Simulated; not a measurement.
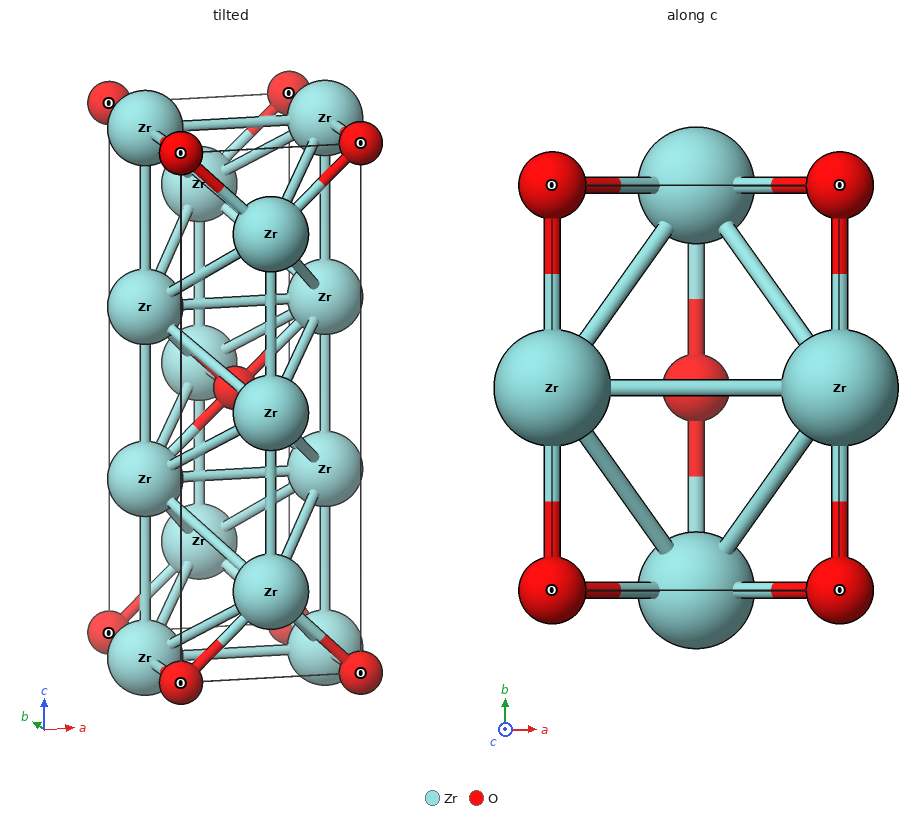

Ball-and-stick representation of a periodic structure, projected slightly off an axis and along the c axis. The wireframe shows the conventional unit cell. Cell: a = 3.29 Å, b = 4.63 Å, c = 9.50 Å, α = 90.00°, β = 90.00°, γ = 90.00°.

Source of the structure: a random cell made by a generator, so it need not be a real form of the compound. Earlier steps of the study may have refined or changed the cell and positions. The program was used for an electronic-structure calculation on it.

Question: What is this?

Answer: The compound is Zr3O. The symmetry is that of Immm (No. 71), on a body-centred orthorhombic lattice. Cell content 6 Zr, 2 O; Z = 2. Counting atoms within bonding range gives coordination numbers of Zr 14 and O 6.

Calculation details: DFT PBE, scalar-relativistic, plane waves, PAW; a cutoff energy of 420 eV, k-points about 0.13 Å⁻¹ apart, Gaussian smearing of 0.1 eV, no spin polarisation.

Question: Classify it as metallic or gapped, with the value.

Answer: No gap: in this calculation bands cross the Fermi level.

Question: What net charge does each kind of atom have (Bader)?

Answer: Zr +0.41 to +0.55 e; O -1.50 e.

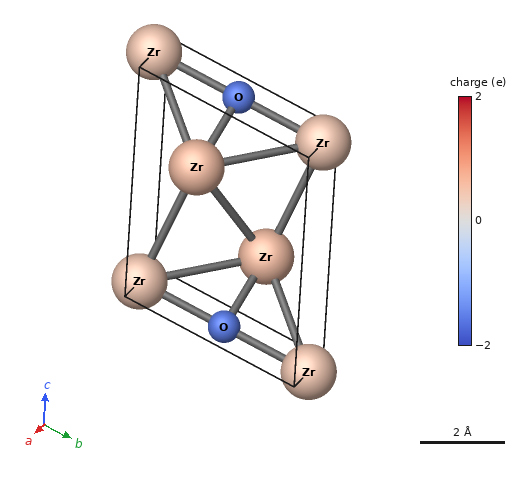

The atoms coloured by those charges. The run's cell of 4 atoms is drawn in a reduced setting, so axes and origin can differ from the first picture.

Question: Is the structure in equilibrium?

Answer: Yes. All forces vanish to within 0.01 eV/Å. The pressure is 0.0 GPa, close to zero.

Run time: the PBE single point behind this (4 atoms in its input) took 4 min of wall time on one thread of Arm Neoverse V2, with a peak memory of 2.2 GiB. Command: `dft run input.yaml --threads 1 --pin off --max-ram 2560MiB --backend cpu --events-out ev --progress --plain --runs-dir out`. The host was shared, and the program was a development build.
